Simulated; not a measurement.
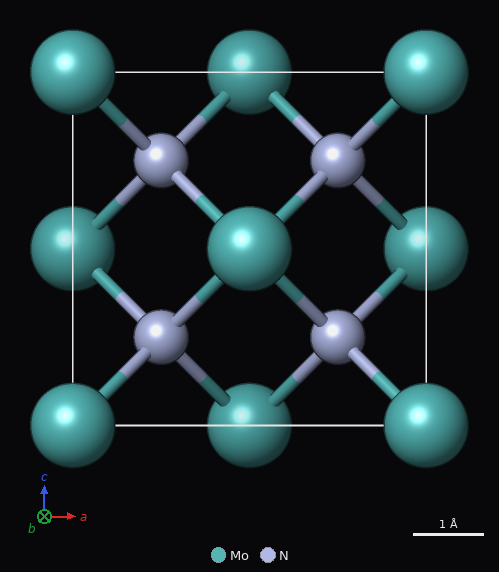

This is the input geometry for a relaxation of a crystal of MoN2 (a generated structure, set up in Fm-3m). Style: ball-and-stick. Shown: the conventional cell (4 times the calculation's cell), along the b axis. Lengths and directions refer to the drawn axes.

Case: cell and atoms relaxed from a first guess.

Method: DFT, PBE, PAW with the program's default frozen-core files, scalar-relativistic.

Input
```yaml
crystal:
  lattice:
    - [0.0, 2.5553258337, 2.5553258337]
    - [2.5553258337, 0.0, 2.5553258337]
    - [2.5553258337, 2.5553258337, 0.0]
  atoms:
    - { symbol: Mo, position: [0.0, 0.0, 0.0] }
    - { symbol: "N", position: [0.25, 0.25, 0.25] }
    - { symbol: "N", position: [0.75, 0.75, 0.75] }
kpoints:
  mp_grid: { grid: [12, 12, 12] }
scf:
  occupations: { method: fermi_dirac, width: 0.05 }
hamiltonian:
  xc: pbe
  pseudopotentials: { kind: paw }
output:
  forces: true
  stress: true
relax:
  f_tol: 0.005
  max_steps: 80
  cell: {}
```

> Predict the outcome.

No atom moves by more than 0.005 Å relative to the cell. Cell: a = b = c 5.111 → 4.919 Å (−3.8 %). Volume −10.9 %. Some distances before and after: Mo1–N2 2.213 → 2.130 Å. The space group stays Fm-3m (No. 225). After 4 accepted moves (6 points after the start) the energy has fallen by 109 meV per atom. All forces vanish by symmetry, so only the cell relaxes. The pressure goes from −26.21 to 0.00 GPa. The SCF was repeated twice at an unchanged geometry on a basis and grid sized afresh for the cell, which shifted the energy by 2.6 meV per atom at most. The run took of the order of 10 core-seconds on a shared host.

Final geometry:

```
Mo N
1.0
     0.00000    2.45930    2.45930
     2.45930    0.00000    2.45930
     2.45930    2.45930    0.00000
Mo N
1 2
Direct
  0.00000 0.00000 0.00000
  0.25000 0.25000 0.25000
  0.75000 0.75000 0.75000
```

After the run, drawn alike:

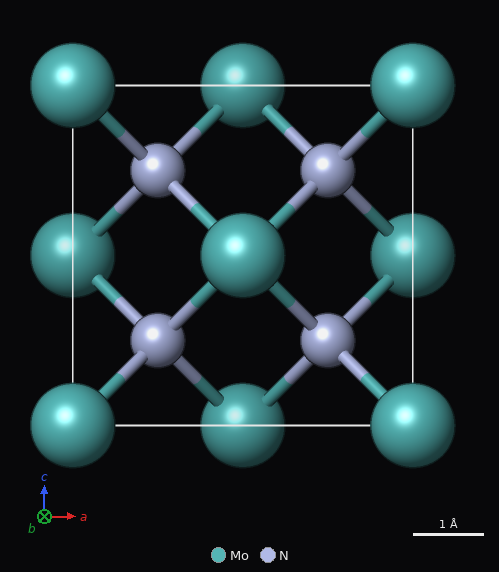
